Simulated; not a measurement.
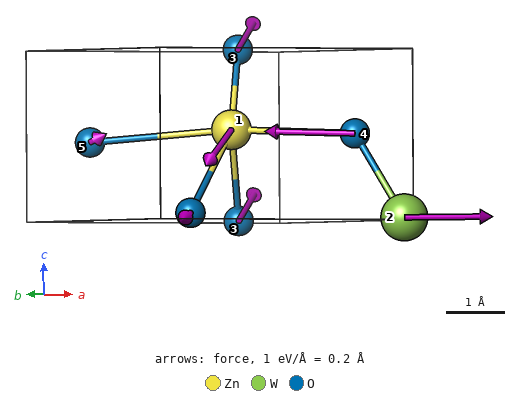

Starting geometry of solid ZnWO4 (built on the AlSbO4-65 type type) with the computed forces as purple arrows. A ball-and-stick model of the cell of the calculation, seen from a free direction.

Case: shaken.

Theory: DFT, PBEsol, plane waves, PAW. Settings: plane-wave cutoff 420 eV; k-point mesh 4 × 4 × 6; occupations fermi dirac; smearing width 0.05 eV; no spin polarisation; cell and atoms relaxed; force threshold 0.01 eV/Å; at most 120 steps.

Q: Is this structure relaxed? If not, where do the atoms go?

A: It isn't relaxed: the largest force vector, on an O atom, is 8.24 eV/Å. The final displacements follow the starting forces only in part (cosine between the two patterns 0.75). The largest moves relative to the cell, 0.31 Å, are those of Zn and W atoms. Largest moves by element: Zn 0.31 Å, W 0.30 Å, O 0.26 Å. The volume changes by +0.8 %, with a 4.749 → 4.728 Å (−0.4 %), b 4.821 → 4.729 Å (−1.9 %), c 2.964 → 3.058 Å (+3.2 %), α 90.3° → 90.0°, β 90.3° → 90.0°. Near-neighbour distances that change, for instance: O–W 1.772 → 2.231 Å, O–Zn 1.656 → 2.018 Å, O–Zn 2.536 → 2.204 Å, O–Zn 1.813 → 2.050 Å. Bond angles that change, for instance: Zn–O–W 122.8° → 142.7°, Zn–O–Zn 117.3° → 97.5°, O–Zn–O 117.3° → 97.5°. The space group (tolerance 0.01 Å) goes from P1 (No. 1) to Cmm2 (No. 35). After 11 accepted moves (14 points after the start) the energy has fallen by 545 meV per atom. The largest force component goes from 8.2 to 0.001 eV/Å. The pressure goes from 23.15 to 0.01 GPa. The SCF was repeated 3 times at an unchanged geometry on a basis and grid sized afresh for the cell, which shifted the energy by 0.9 meV per atom at most.

The PBEsol relaxation behind this (6 atoms in its input) took 47 s of wall time on 2 threads of Intel Xeon 6975P-C (Granite Rapids), with a peak memory of 0.43 GiB. The command was `dft run input.yaml --threads 2 --pin off --max-ram 2211MiB --backend cpu --events-out ev --progress --plain --runs-dir out`. The host was shared, and the program was a development build.
